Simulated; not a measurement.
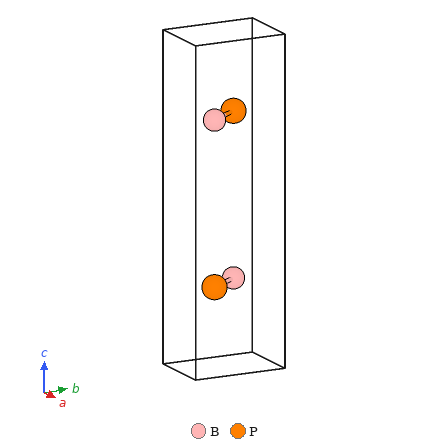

System: BP, space group P6_3/mmc (No. 194) (cell built by us, not taken from a database). The picture shows the cell.

Input file:
```
crystal:
  lattice:
    - [3.2005882327, 0.0, 0.0]
    - [-1.6002941164, 2.7717907166, 0.0]
    - [0.0, 0.0, 8.5444264539]
  atoms:
    - { symbol: B, position: [0.3333333333, 0.6666666667, 0.25] }
    - { symbol: B, position: [0.6666666667, 0.3333333333, 0.75] }
    - { symbol: P, position: [0.6666666667, 0.3333333333, 0.25] }
    - { symbol: P, position: [0.3333333333, 0.6666666667, 0.75] }
kpoints:
  mp_grid: { grid: [9, 9, 4] }
hamiltonian:
  xc: pbesol
scf:
  occupations: { method: fixed }
phonons:
  method: dfpt
  dielectric: true
  qpoints: [[0, 0, 0]]
  rigid_motions: translations
```

Launched with:
```bash
dft run input.yaml --threads 2 --pin off --max-ram 2211MiB --backend cpu --events-out ev --progress --plain --runs-dir out
```

Calculation: Born effective charges by linear response at the zone centre, in units of the proton charge, Cartesian axes of the given cell; DFT, PBEsol, plane waves, PAW. Level: PBEsol, no spin polarisation.

```
            setting   value
periodic directions       3
         potentials     PAW
        wave cutoff  420 eV
             k mesh   9×9×4
```

Describe the result: the mean Born effective charge of each atom. The cases: B 1; B 2; P 1; P 2.

All are equal in size, 1.16 e, and the charges add up to 0.00 e. B 1, B 2, P 1 and P 2 are equally anisotropic; for B 1: its diagonal components run from 0.04 to 1.72 e.

```csv
atom,mean Born effective charge (e),Born charge xx (e),Born charge zz (e)
B 1,1.16,1.718,0.037
B 2,1.16,1.718,0.037
P 1,-1.16,-1.718,-0.037
P 2,-1.16,-1.718,-0.037
```

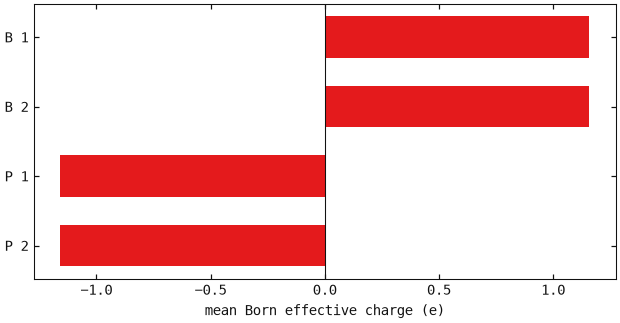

Limits of the calculation: response not fully shown to be converged on the k mesh.

Timing: the PBEsol phonon run behind this took 3.8 min (wall time) on 2 threads (processor not recorded). The program was a development build.
